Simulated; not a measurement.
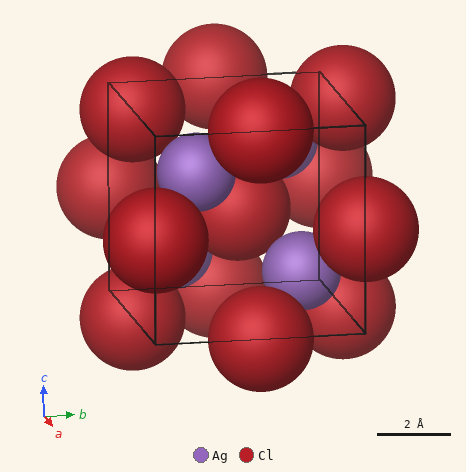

Crystal structure, space-filling style, seen slightly off an axis. One drawn cell (a repeat of the simulation cell) is framed, with atoms on its boundary repeated.

AgCl, a = 5.977 Å, b = 5.977 Å, c = 5.977 Å, α = 90.19°, β = 90.19°, γ = 90.19°. Strictly the space group is R3m (No. 160, within 0.01 Å). It is a distorted form of a face-centred cubic structure, space group F-43m (No. 216) within 0.25 Å: zinc blende (sphalerite type). Starting structure: a structure type filled with these elements by a generator (whether the compound takes this form wasn't checked). The cell was then strained or its atoms displaced on purpose. It was the input of a calculation with the program.

This one geometry was computed with an electronic-structure code (DFT, plane waves, PAW) at three levels of theory: r2SCAN, PBE and HSE06. It was relaxed with r2SCAN and then strained.

> How does the band gap change with the level of theory?

PBE: a gap of 1.24 eV, direct; r2SCAN: a gap of 1.64 eV, direct; HSE06: a gap of 2.70 eV, direct.

> Collect the results in a table.

| level | cutoff (eV) | k-mesh of the run's cell | gap (eV) | pressure (GPa) |
| --- | --- | --- | --- | --- |
| r2SCAN | 500 | 8×8×8 | 1.64 | 0.2 |
| PBE | 420 | 8×8×8 | 1.24 | 1.4 |
| HSE06 | 420 | 6×6×6 | 2.70 | 1.3 |

Gaps are taken on the k-mesh, the band path or extra points of each run.

Wall-clock times with 2 atoms in the input: PBE single point, 2.8 s; r2SCAN single point, 6 s; HSE06 single point, 67 s. They ran on 2 threads (processor not recorded). Launch command: `dft run input.yaml --threads 2 --pin off --max-ram 2211MiB --backend cpu --events-out ev --progress --plain --runs-dir out`. The times give a sense of scale, and aren't a controlled comparison. The program was a development build.
